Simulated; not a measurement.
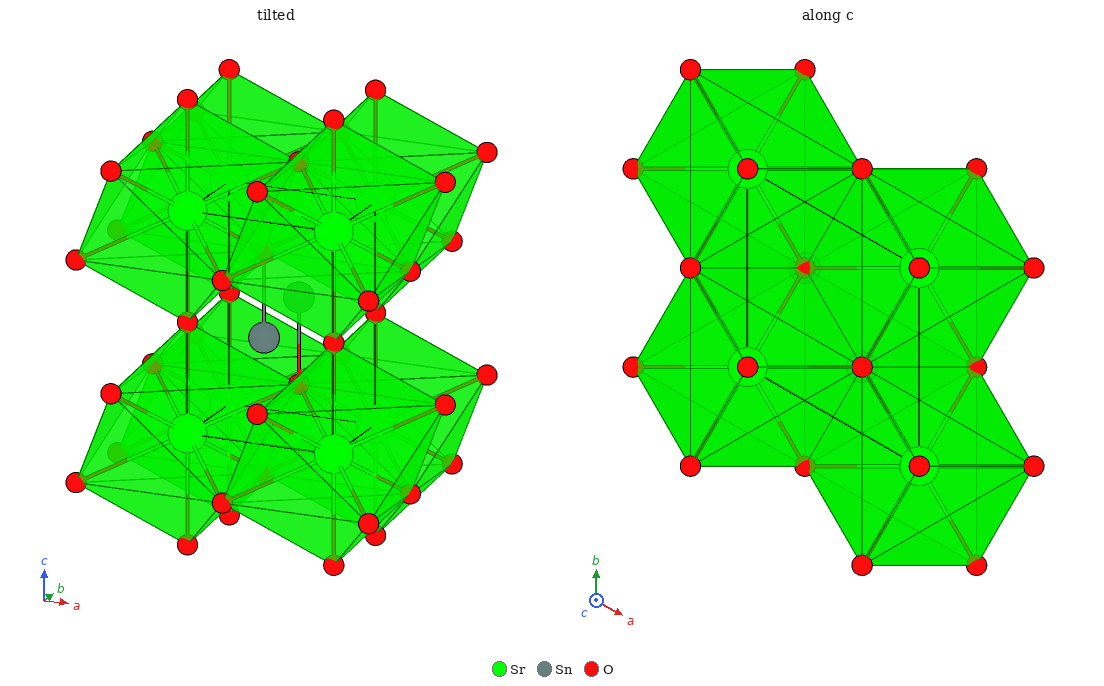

The image is a polyhedral drawing of a crystal, viewed slightly off an axis and along the c axis. The wireframe shows the conventional unit cell. Some neighbours outside the box are added. Cell: a = 4.67 Å, b = 4.67 Å, c = 5.33 Å, α = 90.00°, β = 90.00°, γ = 120.00°.

The initial geometry was a structure type filled with these elements by a generator (whether the compound takes this form wasn't checked). Earlier steps of the study may have refined or changed the cell and positions. It went into a calculation with the program.

### Give a description of the structure.

The stoichiometry is SrSn$_{2}$O$_{3}$. It takes space group P-3m1 (No. 164) on a primitive hexagonal lattice. The cell has 6 atoms, namely 1 Sr, 2 Sn, 3 O. The polyhedra are SrO8 cubes; they share corners and edges. The coordination shell of Sr holds eight O in a distorted cubic arrangement at about 2.7 to 3.0 Å. Around each Sn lies one O at about 2.1 Å. O takes two kinds of site: 2d with three Sr and one Sn in a distorted tetrahedral arrangement (about 3.0 Å to Sr, 2.1 Å to Sn); 1b with two Sr in a linear arrangement at about 2.7 Å. Some metal-metal contacts may not be counted. With all bonds counted the structure is a three-dimensional framework. Leaving out the bonds to Sr, what remains is separate SnO groups.

Setup: unnamed code, DFT PBE, scalar-relativistic, plane waves, PAW; a kinetic-energy cutoff of 420 eV, a 6×6×6 mesh of k-points, Gaussian smearing of 0.02 eV, no spin polarisation.

### How large a gap does the method give, if there is one?

A semiconductor at this level, with a gap of 1.30 eV, direct.

### How are the electrons shared out in a Bader analysis?

Sr +1.55 e; Sn +1.10 e; O -1.25 e.

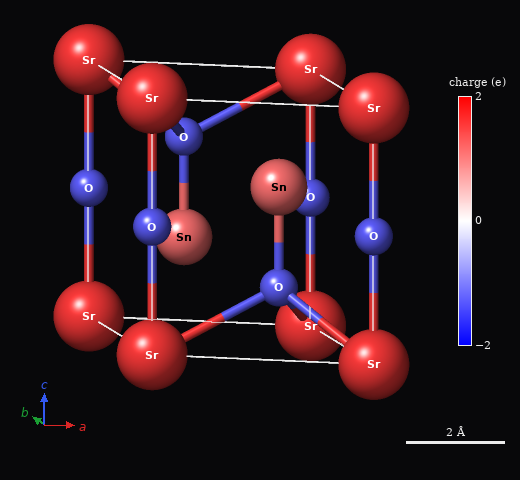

The atoms coloured by those charges. The run's cell of 6 atoms is drawn.

### Are forces and stress small enough to call this relaxed?

Yes. All forces vanish to within 0.01 eV/Å. The pressure is 0.0 GPa, close to zero.

The PBE single point behind this (6 atoms in its input) took 2 min of wall time on one thread of AMD EPYC (Zen 3), with a peak memory of 0.57 GiB. Launch command: `dft run input.yaml --threads 1 --pin off --max-ram 2560MiB --backend cpu --events-out ev --progress --plain --runs-dir out`. The host was shared, so the time is rough. The program was a development build.
